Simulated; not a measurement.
**YbAg: phonon calculation (part 2 of 2)**

YbAg (2 atoms in the cell); DFT PBEsol, scalar-relativistic, plane waves, PAW, no spin polarisation; cutoff 420 eV, 10×10×10 k-mesh, Methfessel–Paxton smearing of 0.2 eV. It belongs to a series of runs on one base structure; here: electron-phonon coupling, resistivity and closed forms of Tc.

Geometry of the input (Å; fractional positions):
```
3.5750  0.0000  0.0000
0.0000  3.5750  0.0000
0.0000  0.0000  3.5750
Yb 0.0000  0.0000  0.0000
Ag 0.5000  0.5000  0.5000
```

### The program's output, continued
```
  k-point 0: bands = ["-77.4348", "-77.4347", "-77.4347", "-77.4347", "-77.4345", "-77.4345", "-77.4345", "-77.4343", "-40.9197", "-40.9197", "-40.9197", "-40.9189", "-40.9189", "-40.9189", "-40.9189", "-40.9189", "-40.9189", "-40.9184", "-40.9184", "-40.9184", "-40.9137", "-40.9137", "-40.9137", "-40.9133", "-40.9133", "-40.9133", "-40.9133", "-40.9133", "-40.9133", "-40.9129", "-40.9129", "-40.9129", "-36.3396", "-36.3293", "-36.3293", "-36.3293", "-36.3208", "-36.3208", "-36.3208", "-36.3115",
      "-8.8844", "-8.8844", "-8.8844", "-8.8375", "-8.8375", "-8.8375", "-8.8375", "-8.8375", "-8.8375", "-8.8123", "-8.8123", "-8.8123", "-8.5969", "-8.5969", "-8.5969", "-8.5765", "-8.5765", "-8.5765", "-8.5765", "-8.5765", "-8.5765", "-8.5482", "-8.5482", "-8.5482", "8.3466", "9.3919", "9.3919", "9.3919", "9.5061", "9.5061", "9.6464", "9.6464", "9.6464", "9.7425", "9.7425", "9.7425", "9.8969", "9.8969", "9.8969", "9.9611",
      "9.9611", "9.9611", "9.9863", "9.9863", "9.9863", "9.9863", "9.9863", "9.9863", "10.1674", "10.1674", "10.1674", "10.1674", "10.1674", "10.1674", "10.3144", "10.3144", "10.3144", "10.3768", "10.3768", "10.3768", "10.7371", "10.7371", "10.7371", "10.7548", "10.7548", "11.8040", "11.8040", "11.8040", "12.6466", "12.6466", "12.6466", "13.1365", "13.1365", "13.1365", "14.2436", "14.2436", "14.2436", "14.5411", "14.6233", "14.6233",
      "14.6233", "14.6233", "14.6233", "14.6233", "14.7467", "14.7467", "14.7467", "14.7478", "14.7478", "14.7478", "14.7519", "14.7519", "14.7519", "14.7519", "14.7519", "14.7519", "14.7606", "14.7606", "14.7606", "14.7627", "14.7627", "14.7627", "14.7628", "14.7628", "14.7628", "14.7630", "14.7630", "14.7630", "14.7907", "14.7907", "14.7907", "14.7907", "14.7907", "14.7907", "14.8015", "14.8128", "14.8128", "14.8128", "14.8244", "14.8244",
      "14.8244", "14.8324", "14.8324", "14.8324", "14.8465", "14.8465", "14.8465", "14.8500", "14.8500", "14.8500", "14.8500", "14.8500", "14.8500", "15.7670", "15.7670", "15.7670", "15.7670", "15.7670", "15.7670", "16.4716", "16.4716", "16.4716", "16.7162", "16.7162", "16.7162", "16.8027", "16.8027", "17.7522", "17.8552", "17.8552", "17.8552", "17.8552", "17.8552", "17.8552", "20.0246", "20.0246", "20.0246", "20.0246", "20.0246", "20.0246",
      "21.1101", "21.1101", "21.1101", "21.3244", "21.3244", "21.3244", "21.3966", "21.3966"]
  k-point 1: bands = ["-77.4348", "-77.4347", "-77.4346", "-77.4346", "-77.4345", "-77.4345", "-77.4345", "-77.4343", "-40.9196", "-40.9196", "-40.9191", "-40.9189", "-40.9189", "-40.9188", "-40.9188", "-40.9184", "-40.9184", "-40.9183", "-40.9183", "-40.9179", "-40.9143", "-40.9138", "-40.9138", "-40.9137", "-40.9137", "-40.9134", "-40.9133", "-40.9133", "-40.9133", "-40.9133", "-40.9129", "-40.9129", "-36.3386", "-36.3303", "-36.3285", "-36.3285", "-36.3216", "-36.3216", "-36.3199", "-36.3124",
      "-8.8800", "-8.8800", "-8.8578", "-8.8420", "-8.8420", "-8.8351", "-8.8351", "-8.8147", "-8.8147", "-8.8132", "-8.8132", "-8.7877", "-8.6253", "-8.6021", "-8.6021", "-8.5950", "-8.5950", "-8.5784", "-8.5784", "-8.5741", "-8.5738", "-8.5738", "-8.5509", "-8.5509", "8.5104", "9.4413", "9.4413", "9.4452", "9.5276", "9.5653", "9.6652", "9.6652", "9.7188", "9.7414", "9.7619", "9.7619", "9.8535", "9.8871", "9.9042", "9.9042",
      "9.9766", "9.9766", "10.0036", "10.0036", "10.0075", "10.0075", "10.0205", "10.0205", "10.0409", "10.0409", "10.1502", "10.1502", "10.1808", "10.1808", "10.2997", "10.2997", "10.3203", "10.3360", "10.3360", "10.3708", "10.6394", "10.6605", "10.6605", "10.7388", "10.7531", "10.9364", "12.0932", "12.0932", "12.6420", "12.6420", "12.9863", "12.9863", "13.1774", "13.6519", "13.9424", "14.3232", "14.3232", "14.5123", "14.5123", "14.6168",
      "14.6168", "14.6669", "14.6728", "14.6728", "14.7479", "14.7494", "14.7506", "14.7506", "14.7512", "14.7512", "14.7515", "14.7528", "14.7528", "14.7531", "14.7531", "14.7535", "14.7535", "14.7598", "14.7598", "14.7599", "14.7599", "14.7610", "14.7620", "14.7620", "14.7642", "14.7692", "14.7692", "14.7864", "14.7864", "14.7868", "14.7868", "14.7892", "14.7939", "14.7939", "14.8043", "14.8139", "14.8209", "14.8209", "14.8214", "14.8214",
      "14.8233", "14.8293", "14.8304", "14.8371", "14.8371", "14.8388", "14.8388", "14.8392", "14.8392", "14.8464", "14.8464", "14.8495", "14.8495", "15.1470", "15.1470", "15.6146", "15.6146", "16.0248", "16.0248", "16.5062", "16.6299", "16.6299", "16.7217", "16.7739", "16.9523", "17.1739", "17.1739", "17.6927", "17.6927", "18.0190", "18.0190", "18.0239", "18.0239", "18.2751", "19.7458", "19.7458", "20.1048", "20.1048", "20.1849", "20.1849",
      "20.2178", "20.2178", "20.2868", "20.8644", "20.9728", "20.9728", "21.1375", "21.3692"]
  k-point 2: bands = ["-77.4348", "-77.4347", "-77.4346", "-77.4346", "-77.4345", "-77.4345", "-77.4344", "-77.4344", "-40.9194", "-40.9194", "-40.9191", "-40.9191", "-40.9187", "-40.9187", "-40.9185", "-40.9185", "-40.9176", "-40.9169", "-40.9169", "-40.9165", "-40.9158", "-40.9152", "-40.9152", "-40.9148", "-40.9136", "-40.9136", "-40.9134", "-40.9134", "-40.9131", "-40.9131", "-40.9130", "-40.9130", "-36.3360", "-36.3328", "-36.3264", "-36.3264", "-36.3237", "-36.3237", "-36.3176", "-36.3147",
      "-8.8683", "-8.8683", "-8.8538", "-8.8538", "-8.8288", "-8.8288", "-8.8210", "-8.8210", "-8.7873", "-8.7490", "-8.7490", "-8.7228", "-8.6985", "-8.6684", "-8.6684", "-8.6412", "-8.5899", "-8.5899", "-8.5836", "-8.5836", "-8.5667", "-8.5667", "-8.5580", "-8.5580", "8.9771", "9.5794", "9.5838", "9.5838", "9.5848", "9.5883", "9.6578", "9.7110", "9.7110", "9.7338", "9.7353", "9.7556", "9.7556", "9.8002", "9.8002", "9.9247",
      "9.9247", "9.9524", "9.9524", "10.0013", "10.0490", "10.0490", "10.0804", "10.1050", "10.1050", "10.1129", "10.1129", "10.1888", "10.1888", "10.2165", "10.2165", "10.2332", "10.2332", "10.2618", "10.2618", "10.3358", "10.3449", "10.3551", "10.4497", "10.4497", "10.7432", "10.7487", "12.6581", "12.6581", "12.7644", "12.7644", "12.8082", "12.8082", "13.3102", "13.5626", "13.7486", "13.7486", "14.4888", "14.4888", "14.5865", "14.5865",
      "14.6118", "14.7195", "14.7253", "14.7253", "14.7355", "14.7493", "14.7493", "14.7503", "14.7512", "14.7545", "14.7545", "14.7551", "14.7551", "14.7561", "14.7563", "14.7563", "14.7579", "14.7579", "14.7597", "14.7597", "14.7627", "14.7627", "14.7702", "14.7702", "14.7714", "14.7714", "14.7763", "14.7763", "14.7764", "14.7875", "14.7875", "14.7954", "14.7954", "14.8000", "14.8025", "14.8025", "14.8118", "14.8131", "14.8131", "14.8139",
      "14.8139", "14.8168", "14.8204", "14.8213", "14.8224", "14.8224", "14.8434", "14.8434", "14.8470", "14.8470", "14.8483", "14.8483", "14.9658", "14.9658", "15.2118", "15.2710", "15.2710", "16.2355", "16.5937", "16.6200", "16.6200", "16.6958", "17.0144", "17.0144", "17.2439", "17.2439", "17.3396", "17.3396", "17.6470", "18.4866", "18.4866", "18.4946", "18.4946", "18.7763", "19.1268", "19.1268", "19.2440", "19.2440", "19.5719", "20.3323",
      "20.3323", "20.4163", "20.5841", "20.5841", "20.6580", "20.6580", "20.7957", "21.0671"]
  k-point 9: bands = ["-77.4347", "-77.4346", "-77.4346", "-77.4346", "-77.4345", "-77.4345", "-77.4345", "-77.4345", "-40.9172", "-40.9172", "-40.9172", "-40.9171", "-40.9171", "-40.9171", "-40.9169", "-40.9169", "-40.9169", "-40.9169", "-40.9168", "-40.9168", "-40.9155", "-40.9153", "-40.9153", "-40.9153", "-40.9153", "-40.9153", "-40.9152", "-40.9152", "-40.9152", "-40.9151", "-40.9151", "-40.9151", "-36.3295", "-36.3266", "-36.3266", "-36.3266", "-36.3238", "-36.3238", "-36.3238", "-36.3210",
      "-8.7627", "-8.7627", "-8.7627", "-8.7561", "-8.7561", "-8.7561", "-8.7476", "-8.7476", "-8.7476", "-8.7469", "-8.7402", "-8.7402", "-8.6867", "-8.6738", "-8.6738", "-8.6710", "-8.6710", "-8.6710", "-8.6668", "-8.6668", "-8.6668", "-8.6603", "-8.6603", "-8.6603", "9.7543", "9.7683", "9.7683", "9.7683", "9.7817", "9.8056", "9.8056", "9.8056", "9.9143", "9.9143", "9.9465", "9.9465", "9.9465", "10.0059", "10.0059", "10.0128",
      "10.0128", "10.0128", "10.0487", "10.0487", "10.0487", "10.0732", "10.0732", "10.0732", "10.0932", "10.0932", "10.0932", "10.0950", "10.0950", "10.0950", "10.1300", "10.1300", "10.1300", "10.1439", "10.1439", "10.2590", "10.2590", "10.2590", "10.2659", "10.2659", "10.5697", "11.0666", "11.0666", "11.0666", "11.5574", "11.5574", "11.5574", "11.9360", "14.6789", "14.6789", "14.6789", "14.6905", "14.6905", "14.6905", "14.7079", "14.7202",
      "14.7202", "14.7202", "14.7203", "14.7234", "14.7234", "14.7455", "14.7455", "14.7467", "14.7467", "14.7467", "14.7475", "14.7475", "14.7475", "14.7505", "14.7505", "14.7505", "14.7707", "14.7721", "14.7721", "14.7732", "14.7732", "14.7732", "14.7767", "14.7767", "14.7767", "14.7803", "14.7803", "14.7803", "14.7821", "14.7821", "14.7821", "14.7843", "14.7866", "14.7866", "14.7879", "14.7879", "14.7879", "14.7902", "14.7902", "14.7902",
      "14.7911", "14.8064", "14.8064", "14.8064", "14.8145", "14.8145", "14.8145", "14.8185", "15.7123", "15.7123", "15.7123", "15.8190", "15.8190", "15.8603", "15.8603", "15.8603", "15.9966", "15.9966", "15.9966", "16.5320", "16.5320", "16.5840", "16.5840", "16.5840", "17.4533", "17.7930", "17.8267", "17.8267", "17.8267", "17.9887", "17.9887", "17.9887", "18.2302", "18.2302", "18.2302", "18.3307", "18.3307", "18.3307", "18.9599", "18.9599",
      "19.0523", "19.0523", "19.3755", "19.3755", "19.3755", "19.4375", "19.4375", "19.4375"]
--- Phonons: 2 displaced members + reference (amplitude 0.0025 Å, Σ member SCF iterations 32) ---
  symmetry images taken by strict's conditions (phonons.symmetry_images: auto; settled by the scattering of the electrons by the phonons, which is asked for)
  ASR residual: 8.996e-5 → 0.000e0 eV/Å²; symmetrization residual: 1.068e-5 eV/Å²
  largest component of a force at the reference: 2.2e-28 eV/Å
  ASR residual per site (eV/Å²): 3.85e-5 9.00e-5
  Γ frequencies (cm⁻¹): 0.00 0.00 0.00 108.97 108.97 108.97
  density of states and harmonic sums: on the 18×18×18 q-mesh, interpolated from the force constants of a 2×2×2 supercell (no non-analytic term)
  largest difference from the sums on the solved wave vectors: F 9.06e-2 eV, S 1.23e-4 and C_V 3.23e-5 eV/K
  zero-point energy: 0.029039 eV/cell   skipped modes (ω ≤ 0): 3   left out of the sums: 8.57e-5 of the cell's modes: C_V's classical limit lies that fraction below 3 k_B per atom; for a crystal, a wire or a layer, F and S can be off by more, and a phonons.interpolated_qmesh denser along its periods is the remedy for the sampling
--- Electrical resistivity: potentials and phonons of a 2×2×2 supercell ---
  scattering by harmonic phonons alone, with no dipole-dipole term; scattering by other electrons, impurities, surfaces and spin disorder is left out, and so is spin–orbit coupling
  the resistivity is that of a variational response, whose dependence on the energy is improved iteratively
  at the Fermi level of each mesh (of a tensor a third of its trace):
           mesh   spin    states/(eV spin)  plasma energy (eV)         λ      λ_tr    ħω_log (meV)
       20×20×20                     1.1969              4.8534    0.1564    0.1969           7.626
       10×10×10                     1.1244              4.9528    0.1555    0.2346           7.726
          5×5×5                     1.4136              3.8818    0.2299    0.2910           8.157
  resistivity on the deck's mesh, µΩ·cm:
     T (K)       trace/3  mesh converged            xx            yy            zz    lowest order   relaxation time
     50.00      1.0060e0              no      1.0060e0      1.0060e0      1.0060e0        1.1829e0          1.0341e0
    100.00      2.7279e0              no      2.7279e0      2.7279e0      2.7279e0        3.0594e0          2.7235e0
    200.00      5.8955e0              no      5.8955e0      5.8955e0      5.8955e0        6.6433e0          5.8501e0
    300.00      8.9885e0              no      8.9885e0      8.9885e0      8.9885e0        1.0288e1          8.9104e0
    500.00      1.5430e1              no      1.5430e1      1.5430e1      1.5430e1        1.8117e1          1.5275e1
  mean free path at 50 K (of a tensor a third of its trace): 104 nm by what each carries, 94.3 by the Fermi surface alone
  Hall coefficient in a weak field at 50 K (a third of the trace): -1.607e-10 m³/C (as a tensor it moves by 1.2 % between the two finest meshes); by each state's relaxation time: -1.534e-10 m³/C; by a constant relaxation time: -1.471e-10 m³/C
  mean free path at 100 K (of a tensor a third of its trace): 37.1 nm by what each carries, 34.8 by the Fermi surface alone
  Hall coefficient in a weak field at 100 K (a third of the trace): -1.551e-10 m³/C (as a tensor it moves by 0.5 % between the two finest meshes); by each state's relaxation time: -1.492e-10 m³/C; by a constant relaxation time: -1.473e-10 m³/C
  mean free path at 200 K (of a tensor a third of its trace): 17.1 nm by what each carries, 16.1 by the Fermi surface alone
  Hall coefficient in a weak field at 200 K (a third of the trace): -1.560e-10 m³/C (as a tensor it moves by 1.0 % between the two finest meshes); by each state's relaxation time: -1.504e-10 m³/C; by a constant relaxation time: -1.463e-10 m³/C
  mean free path at 300 K (of a tensor a third of its trace): 11.3 nm by what each carries, 10.6 by the Fermi surface alone
  Hall coefficient in a weak field at 300 K (a third of the trace): -1.590e-10 m³/C (as a tensor it moves by 2.1 % between the two finest meshes); by each state's relaxation time: -1.533e-10 m³/C; by a constant relaxation time: -1.434e-10 m³/C
  mean free path at 500 K (of a tensor a third of its trace): 6.65 nm by what each carries, 6.15 by the Fermi surface alone
  Hall coefficient in a weak field at 500 K (a third of the trace): -1.579e-10 m³/C (as a tensor it moves by 4.6 % between the two finest meshes); by each state's relaxation time: -1.522e-10 m³/C; by a constant relaxation time: -1.270e-10 m³/C
  the resistivity times a path that all electrons share, by the Fermi surface of the deck's mesh alone (a third of the trace): 9.486e-16 Ω·m²
  not converged in the mesh (λ_tr; the resistivity at 50 K by 6.50 %; the resistivity at 100 K by 6.81 %; the resistivity at 200 K by 7.62 %; the resistivity at 300 K by 8.58 %; the resistivity at 500 K by 10.44 %): between neighbouring meshes, the two finest first, λ moves by 0.59 % and 47.85 %, λ_tr by 19.15 % and 24.03 % and the resistivity by up to 10.44 % and 95.95 %; an estimate, no bound, puts it up to 4.1e-7 % above the Boltzmann equation's exact value after up to 3 iterations (at most 30 are made, fewer where the estimate is under 1.0e-6 % of each spin channel's own resistivity)
  vibrations of 8 cells: unjudged by the run; compare a larger repeat
  the changes of the potential over all sites missed a rigid shift's by 0.00 % (the site terms' by 0.04 %)
  between the force constants' wavevectors the phonons are obtained by Fourier interpolation alone: along a vector of fewer than three repeats the shortest translation of the supercell is 7.150 Å, and under 7.740 Å the phonon self-energy is left out by default: enlarge phonons.supercell (under dfpt, phonons.qmesh)
--- Superconductivity: potentials and phonons of a 2×2×2 supercell ---
  pairing by harmonic phonons, in the closed forms alone; spin fluctuations are left out, and so is spin–orbit coupling
           mesh         λ    ħω_log (meV)  μ* declared at (meV)
       20×20×20    0.1564           7.626                9.084
       10×10×10    0.1555           7.726                9.150
          5×5×5    0.2299           8.157                9.425
  λ by the species' shares of the modes' patterns: Yb 0.0802, Ag 0.0762
  transition temperature on the deck's mesh (K), isotropic and anisotropic, restricted to the Fermi surface (FSR) and over the full bandwidth (FBW), and the last with the density of states resolved in a narrower window:
        μ*   McMillan   Allen–Dynes      iso. FSR      iso. FBW    aniso. FSR    aniso. FBW  narrow window
      0.08      0.000         0.000             -             -             -             -              -
      0.10      0.000         0.000             -             -             -             -              -
      0.12      0.000         0.000             -             -             -             -              -
      0.13      0.000         0.000             -             -             -             -              -
      0.14      0.000         0.000             -             -             -             -              -
      0.16          -             -             -             -             -             -              -
      0.20          -             -             -             -             -             -              -
  not judged without the Eliashberg equations: between neighbouring meshes, the two finest first, λ moves by 0.59 % and 47.85 %
  vibrations of 8 cells: unjudged by the run; compare a larger repeat
  the changes of the potential over all sites missed a rigid shift's by 0.00 % (the site terms' by 0.04 %)
  between the force constants' wavevectors the phonons are obtained by Fourier interpolation alone: along a vector of fewer than three repeats the shortest translation of the supercell is 7.150 Å, and under 7.740 Å the phonon self-energy is left out by default: enlarge phonons.supercell (under dfpt, phonons.qmesh)
```

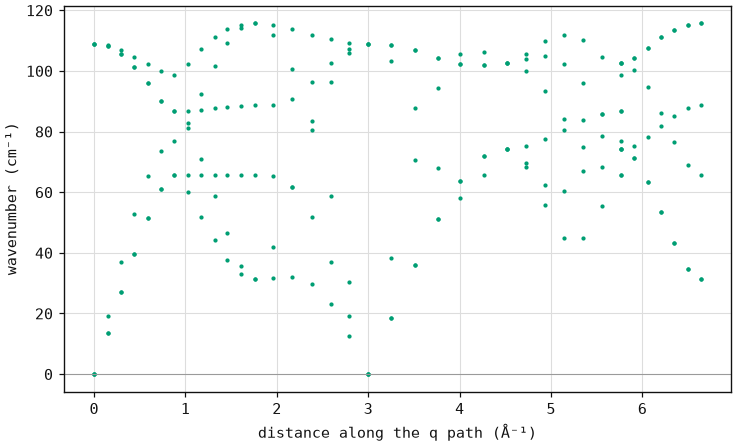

Figure 1. Phonon frequencies along the path of the input (imaginary ones negative). The highest is 116 cm⁻¹; no branch is clearly imaginary on this path.

Time and hardware: the PBEsol phonon run behind this took 4.7 min on 8 threads of Arm Neoverse V2, with a peak memory of 8.4 GiB. Launch command: `dft run input.yaml --threads 8 --pin off --max-ram 15360MiB --backend cpu --events-out ev --progress --plain --runs-dir out`. The host was shared, so the time is rough. The program was a development build.
